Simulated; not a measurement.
# Single-point calculation of CoO

The run: single-point calculation of CoO (Pm-3m, 2 atoms in the cell). Method and program: DFT PBEsol, scalar-relativistic, plane waves, PAW, spin-polarised.

The structure was built on a prototype by a generator; it need not be a known phase. It belongs to a series of runs on one base structure; here: large parallel starting moments. Figures and captions count atoms from 1; the log counts them from 0 in places.

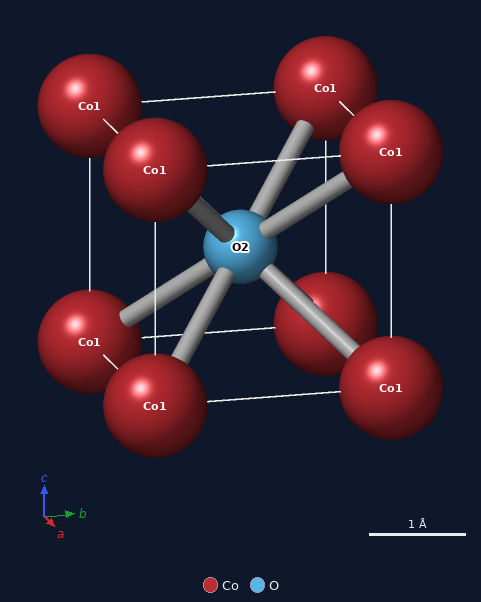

Figure 1. The structure as given in the input (ball-and-stick view of the cell of the calculation, seen slightly off an axis; atoms are numbered from 1 in the order of the input). An atom can appear more than once, as a periodic image. Near neighbours in the periodic cell (some may lie outside the picture): Co has 8 O at 2.23 Å; O has 8 Co at 2.23 Å.

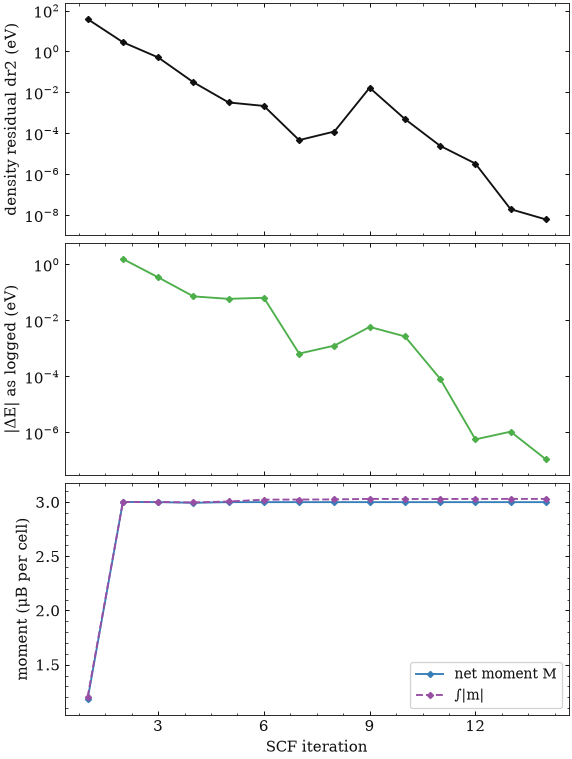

Figure 2. Convergence of the self-consistent field: density residual dr2, size of the energy change and magnetic moment against the SCF iteration. The residual falls unevenly and jumps up by a factor of two or more 2 times on the way down. The net moment goes from 1.2 to 3.0 μB per cell.

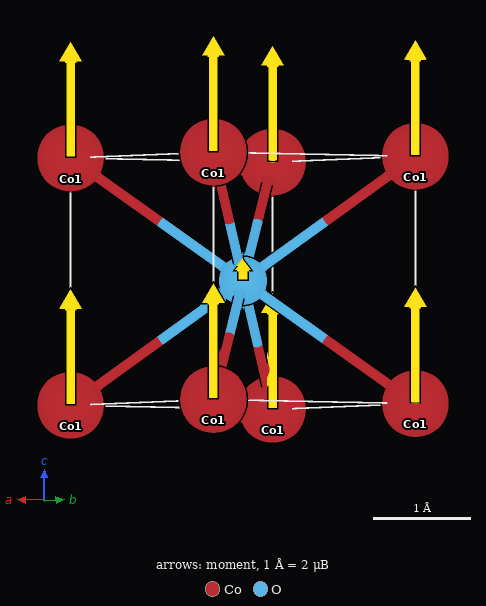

Figure 3. Magnetic moments of the sites as yellow arrows (ball-and-stick view of the cell of the calculation, seen at an oblique angle; atoms are numbered from 1 in the order of the input); small moments hardly show. The run is collinear, so the axis drawn is arbitrary. Site moments: Co1 (2.47 μB); O2 (0.49 μB). They are counted near the atoms and needn't add up to the moment of the cell.

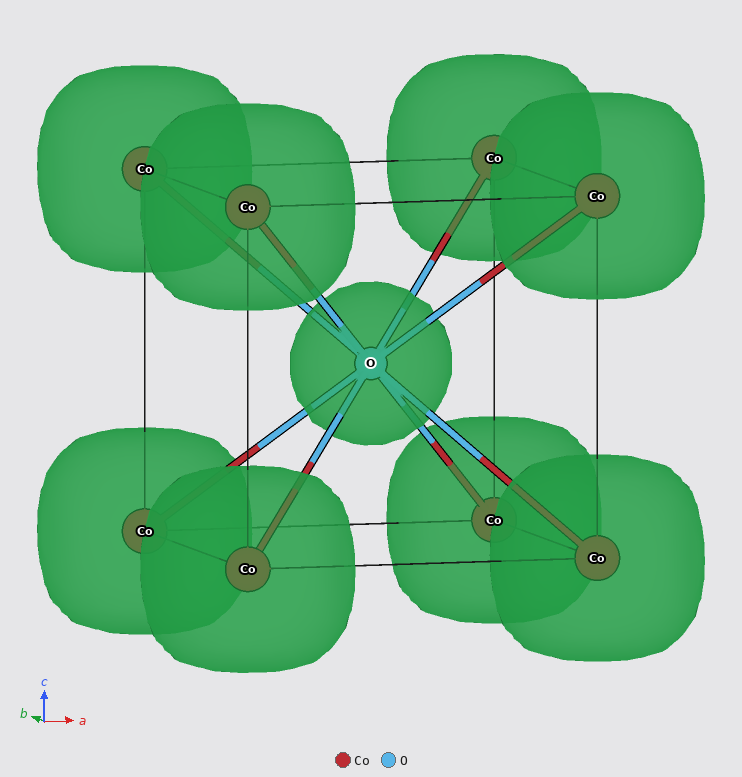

Figure 4. Isosurface of the spin density at +0.2 e/Å³ (green), seen slightly off an axis. Sticks mark near contacts. The outline is the cell set on symmetry axes. The cell of the calculation (2 atoms) carries 3.0 μB net. The plotted fields are those of the smooth pseudo-waves, so they aren't physical inside the PAW spheres.

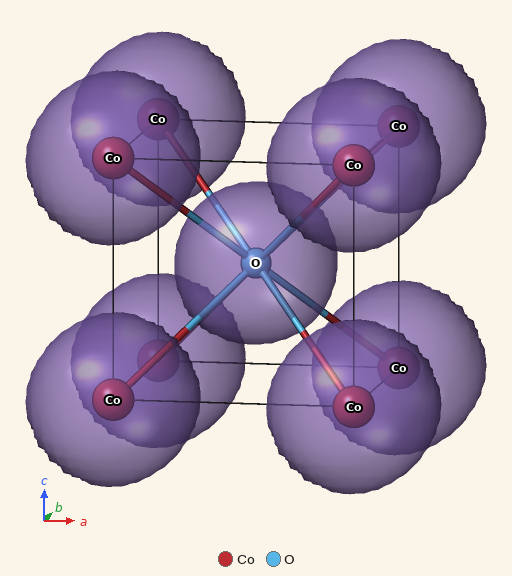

Figure 5. Isosurface of the valence charge density (pseudo) at 0.6 e/Å³ (purple), seen slightly off an axis. Sticks mark near contacts. The outline is the cell set on symmetry axes. At this value the density breaks into separate islands; it holds about 85 % of the electrons treated as valence (semicore included). It is pinched off along the Co–O (2.23 Å) contacts. On the grid the lowest density along these lines, outside the cores, is 0.36 e/Å³ (Co–O, 2.23 Å).

The input that produced these results follows, with the program's output.

**Input**
```yaml
crystal:
  lattice:
    - [2.5724608895, 0.0, 0.0]
    - [0.0, 2.5724608895, 0.0]
    - [0.0, 0.0, 2.5724608895]
  atoms:
    - { symbol: Co, position: [0.0, 0.0, 0.0], spin: 4.5 }
    - { symbol: O, position: [0.5, 0.5, 0.5] }
basis:
  ecutwfc: 420
kpoints:
  mp_grid: { grid: [16, 16, 16] }
hamiltonian:
  xc: pbesol
scf:
  occupations: { method: gaussian, width: 0.1 }
  lower_state_search: "off"
output:
  forces: true
  stress: true
  eigenvalues: true
  populations: true
  write_density: true
  write_potential: true
  elf: true
  volumetric_format: npy
magnetization:
  spin_polarized: true
```

Run as:
```bash
dft run input.yaml --threads 1 --pin off --max-ram 2560MiB --backend cpu --events-out ev --progress --plain --runs-dir out
```

**The program's output**
```
Engine: dft, aarch64-unknown-linux-gnu
Pseudopotentials: kind: paw
Pseudopotential: Co, paw, valence charge 17, recommended cutoff 420 eV (normal), Co.paw
Pseudopotential: O, paw, valence charge 6, recommended cutoff 420 eV (normal), O.paw
Functional definition: PBEsol
  exchange = pbesol_x
  correlation = pbesol_c
Crystal: 2 atoms, lattice volume = 17.023 Å³
Basis set: ecut = 420 eV, 341 PW (Γ), exchange–correlation on 36×36×36 points (8 copies of the dense FFT grid, shifted against one another)
Bands: 18, of which v1, the nominal top of the filled ones, is band 12 counted from 1 (11 counted from 0)
Symmetry: 48 space group operations
Space group: Pm-3m (ITA 221), of the structure as read, at distance tolerance 2.6e-5 Å
Magnetic group: BNS 221.92 (UNI 1594), of the structure as read, at distance tolerance 2.6e-5 Å
k-points: 165 of 4096
Non-local potential: Co, projectors of the file, l = 0: 3, l = 1: 2, l = 2: 3, l = 3: 1
Non-local potential: O, projectors of the file, l = 0: 2, l = 1: 2, l = 2: 1
PAW form: soft (Blöchl's): semilocal exchange-correlation on the pseudo side does not see the compensation charge
PAW frozen core: Co, regenerated for the run's functional, and the local potential with it (the file was generated under x = pbe(κ = 0.804, μ = 0.2195149727645171), c = pbe(β = 0.06672455060314922))
PAW frozen core: O, regenerated for the run's functional, and the local potential with it (the file was generated under x = pbe(κ = 0.804, μ = 0.2195149727645171), c = pbe(β = 0.06672455060314922))
PAW one-centre angular grid: Co, 590 points (default); XC on 64 Gauss nodes
PAW one-centre angular grid: O, 110 points (default); XC on 64 Gauss nodes
Initial density: superposition of atomic densities (chi_scale 0.1, normalization cell, long waves kept (reshape's long-wave potential 0.00 eV rms))
Starting moments: Σ|m| = 4.5 μB on 1 of 2 sites
Initial wavefunctions: pseudopotential atomic-orbital guess
Functional: x = pbesol(κ = 0.804, μ = 0.12345679012345678), c = pbesol(β = 0.046)
SCF iter   1: F=—  HF=-5653.416340 eV  |F-HF|=—  |Δ(HF+E_count)|=         —  Δρ=5.68e-1 (↑1.90e-1 ↓5.68e-1)  dr2=3.82e1  dr2_m=1.79e1  M=1.181 μB ∫|m|=1.203 μB  β_m=0.30  ethr=3.10e-3  ⟨swp⟩=4.9  Hψ=24675  notcnv=0
preconditioner: auto → none  [metal: Δε(μ)=0.007 eV  Ē_g=16.957 eV  σ=0.100 eV  W_gap=0.04  n_scr=6 (ndim 8)  ℏωp=34.9 eV  f_vac=0.000  D(μ)=2.39/eV (n_scr^D=32)  sad-step TF]
SCF iter   2: F=—  HF=-5651.852646 eV  |F-HF|=—  |Δ(HF+E_count)|=    1.56e0  Δρ=1.43e-1 (↑1.43e-1 ↓6.20e-2)  dr2=2.82e0  dr2_m=5.50e-1  M=3.002 μB ∫|m|=3.002 μB  β_m=0.30  ethr=3.10e-3  ⟨swp⟩=3.0  Hψ=15294  notcnv=0  defer=597
SCF iter   3: F=—  HF=-5651.506392 eV  |F-HF|=—  |Δ(HF+E_count)|=   3.46e-1  Δρ=8.56e-2 (↑8.56e-2 ↓3.54e-2)  dr2=5.09e-1  dr2_m=3.98e-1  M=3.000 μB ∫|m|=3.002 μB  β_m=0.30  ethr=3.10e-3  ⟨swp⟩=2.6  Hψ=12674  notcnv=0  defer=548
SCF iter   4: F=—  HF=-5651.578445 eV  |F-HF|=—  |Δ(HF+E_count)|=   7.21e-2  Δρ=5.37e-2 (↑3.97e-2 ↓5.37e-2)  dr2=3.11e-2  dr2_m=3.35e-1  M=2.994 μB ∫|m|=2.997 μB  β_m=0.30  ethr=2.21e-3  ⟨swp⟩=2.3  Hψ=12392  notcnv=0  defer=539
SCF iter   5: F=—  HF=-5651.637352 eV  |F-HF|=—  |Δ(HF+E_count)|=   5.89e-2  Δρ=3.31e-2 (↑3.31e-2 ↓3.08e-2)  dr2=3.19e-3  dr2_m=1.57e-1  M=3.000 μB ∫|m|=3.006 μB  β_m=1.00  ethr=1.35e-4  ⟨swp⟩=2.3  Hψ=9142  notcnv=0  defer=537
SCF iter   6: F=—  HF=-5651.701677 eV  |F-HF|=—  |Δ(HF+E_count)|=   6.43e-2  Δρ=5.94e-3 (↑5.94e-3 ↓3.98e-3)  dr2=2.16e-3  dr2_m=3.28e-3  M=3.000 μB ∫|m|=3.023 μB  β_m=0.30  ethr=1.39e-5  ⟨swp⟩=2.0  Hψ=11967  notcnv=0  defer=538
SCF iter   7: F=—  HF=-5651.702331 eV  |F-HF|=—  |Δ(HF+E_count)|=   6.54e-4  Δρ=4.79e-3 (↑4.79e-3 ↓4.53e-3)  dr2=4.59e-5  dr2_m=3.36e-3  M=3.000 μB ∫|m|=3.024 μB  β_m=0.30  ethr=9.39e-6  ⟨swp⟩=1.8  Hψ=7445  notcnv=0  defer=538
Mixer restart at iter 7: flushing history
spin-set hold released at iteration 7 (site moments contracting): the magnetisation degrees of freedom join the quasi-Newton model from the next iteration; the mixer history was flushed
SCF iter   8: F=—  HF=-5651.703587 eV  |F-HF|=—  |Δ(HF+E_count)|=   1.26e-3  Δρ=4.66e-3 (↑3.91e-3 ↓4.66e-3)  dr2=1.21e-4  dr2_m=2.85e-3  M=3.000 μB ∫|m|=3.025 μB  β_m=0.65  ethr=2.00e-7  ⟨swp⟩=2.0  Hψ=10086  notcnv=0  defer=533
SCF iter   9: F=—  HF=-5651.709455 eV  |F-HF|=—  |Δ(HF+E_count)|=   5.87e-3  Δρ=6.93e-3 (↑4.45e-3 ↓6.93e-3)  dr2=1.67e-2  dr2_m=3.18e-4  M=3.000 μB ∫|m|=3.030 μB  β_m=0.45  ethr=2.00e-7  ⟨swp⟩=3.0  Hψ=13067  notcnv=0  defer=533
SCF iter  10: F=—  HF=-5651.706765 eV  |F-HF|=—  |Δ(HF+E_count)|=   2.69e-3  Δρ=2.48e-3 (↑7.37e-4 ↓2.48e-3)  dr2=4.96e-4  dr2_m=3.89e-4  M=3.000 μB ∫|m|=3.029 μB  β_m=0.57  ethr=2.00e-7  ⟨swp⟩=2.6  Hψ=11912  notcnv=0  defer=533
SCF iter  11: F=—  HF=-5651.706682 eV  |F-HF|=—  |Δ(HF+E_count)|=   8.26e-5  Δρ=5.63e-4 (↑2.39e-4 ↓5.63e-4)  dr2=2.41e-5  dr2_m=2.30e-5  M=3.000 μB ∫|m|=3.029 μB  β_m=0.60  ethr=2.00e-7  ⟨swp⟩=2.1  Hψ=9502  notcnv=0  defer=533
SCF iter  12: F=—  HF=-5651.706682 eV  |F-HF|=—  |Δ(HF+E_count)|=   5.67e-7  Δρ=1.49e-4 (↑1.49e-4 ↓8.49e-5)  dr2=3.28e-6  dr2_m=7.61e-7  M=3.000 μB ∫|m|=3.030 μB  β_m=0.51  ethr=1.05e-7  ⟨swp⟩=2.1  Hψ=7736  notcnv=0  defer=533
SCF iter  13: F=—  HF=-5651.706681 eV  |F-HF|=—  |Δ(HF+E_count)|=   1.07e-6  Δρ=3.89e-5 (↑3.34e-5 ↓3.89e-5)  dr2=1.92e-8  dr2_m=1.99e-7  M=3.000 μB ∫|m|=3.030 μB  β_m=0.76  ethr=4.35e-10  ⟨swp⟩=11.0  Hψ=40118  notcnv=0
SCF iter  14: F=-5651.706681 eV  HF=-5651.706681 eV  |F-HF|=4.13e-9  |Δ(HF+E_count)|=   1.10e-7  Δρ=5.88e-6 (↑4.81e-6 ↓5.88e-6)  dr2=6.08e-9  dr2_m=2.50e-9  M=3.000 μB ∫|m|=3.030 μB  ethr=8.35e-11  ⟨swp⟩=7.5  Hψ=29530  notcnv=0
SCF 1 converged in 14 iterations: F = -5651.706681 eV  dr2 = 6.08e-9
  greatest PAW one-centre occupation: 1.004 electrons in one spin orbital (limit 2), on the Co atom at site 0 (counted from 0), in its partial waves of l = 1
SCF converged after 14 iterations
Magnetization: 3.0000 μB (13.0000 up, 10.0000 down)
Absolute magnetization: 3.0297 μB (∫|ρ↑−ρ↓|, with the PAW one-centre terms)
Spin contamination: 0.0082 ħ² per cell (⟨S²⟩ above its minimum at these occupations)
Per-site moments (μB) at R_I (Å): [(2.4721065673805662, 0.9189742982264267), (0.4855875827074881, 0.9189742982264267)]
Free energy (F): -5651.706681 eV
Harris-Foulkes:  -5651.706681 eV  (|F-HF|=4.13e-9)
Internal energy: -5651.697343 eV  (E = F + TS)
E sigma→0 (E₀):  -5651.702012 eV
Entropy (-TS):   -0.009338 eV (-4.669 meV/atom)
Fermi energy:    16.031819 eV
--- Per-component energies (eV) ---
  E_band       = -256.682222
  E_kinetic    = 619.763687
  E_local      = -3193.728099  (includes V_loc(G=0)·N_el)
  E_nonlocal   = 514.552202
  E_hartree    = 1311.493016
  E_xc         = -227.496973
  E_vxc        = -293.940954  (∫ρ·V_xc dr)
  E_paw        = -1637.795612  (= ΣΔE_a)
  E_vpaw       = -526.313167  (= ΣTr[D̂ρ^β])
  E_aug_tail   = 0.002505  (compensation charges beyond the density's cutoff)
  E_ewald      = -3038.711777
  E_core_change = 0.223707  (= ΣΔE_core)
  E_smearing   = -0.009338  (= −TS)
  E_closure    = 0.000000  (closes the sum)
  Σ components = -5651.706681   (vs F -5651.706681, Δ=0.00e0)
--- Forces (eV/Å), atoms counted from 1 ---
  atom   1  Co    -0.00000000    -0.00000000    -0.00000000
  atom   2  O     -0.00000000    -0.00000000     0.00000000
  max |Σ_I F_I| component: 6.38e-30 eV/Å
--- Stress (GPa, compression-positive) ---
        0.010405       0.000000       0.000000
       -0.000000       0.010405       0.000000
        0.000000       0.000000       0.010405
  P = ⅓ Tr σ = 0.0104 GPa (0.104 kbar)
--- Band table (eV; the first three rows and the last of 330) ---
  k-point 0 ↑: bands = ["-80.6916", "-44.0426", "-44.0426", "-44.0426", "-4.7918", "11.5312", "11.5312", "12.9884", "12.9884", "12.9884", "13.5928", "13.5928", "13.5928", "16.9333", "31.5467", "31.5467", "36.3985", "36.3985"]
  k-point 1 ↑: bands = ["-80.6911", "-44.0473", "-44.0423", "-44.0423", "-4.7470", "11.3923", "11.5449", "12.7792", "12.7792", "12.8588", "13.5959", "13.8155", "13.8155", "17.2211", "31.3126", "31.5658", "36.3241", "36.3241"]
  k-point 2 ↑: bands = ["-80.6898", "-44.0605", "-44.0411", "-44.0411", "-4.6164", "10.8534", "11.5843", "12.4341", "12.4341", "12.7893", "13.6050", "14.1996", "14.1996", "17.8907", "30.6591", "31.6226", "36.0948", "36.0948"]
  k-point 164 ↓: bands = ["-77.6783", "-41.2364", "-41.2364", "-41.2364", "-0.6676", "9.4093", "9.4093", "9.4093", "16.9465", "16.9465", "18.2632", "18.2632", "18.2632", "23.0957", "23.0957", "23.0957", "32.4914", "38.9946"]
--- Löwdin populations: 2 sites ---
  site symbol       q [e]    m [muB]
     0     Co     15.9903     2.4456
     1      O      6.8723     0.5679
  spilling = 0.005973 (of n_electrons = 23.000000)
```

**Summary**

| quantity | value |
| --- | --- |
| outcome | converged |
| space group (tolerance 0.01 Å) | Pm-3m (221) |
| electrons treated | 23 |
| free energy | −5651.7067 eV |
| Fermi energy | 16.032 eV |
| gap on the k-point mesh | none (metallic) |
| net moment of the cell | 3.00 μB |
| integrated absolute moment | 3.03 μB |
| pressure | 0.01 GPa |
| largest force (length of the vector) | under 0.001 eV/Å |
| hardware | 1 thread of Arm Neoverse V1, 24 GiB of memory available, shared host |
| wall time | 13 s |
| peak memory | 0.35 GiB |
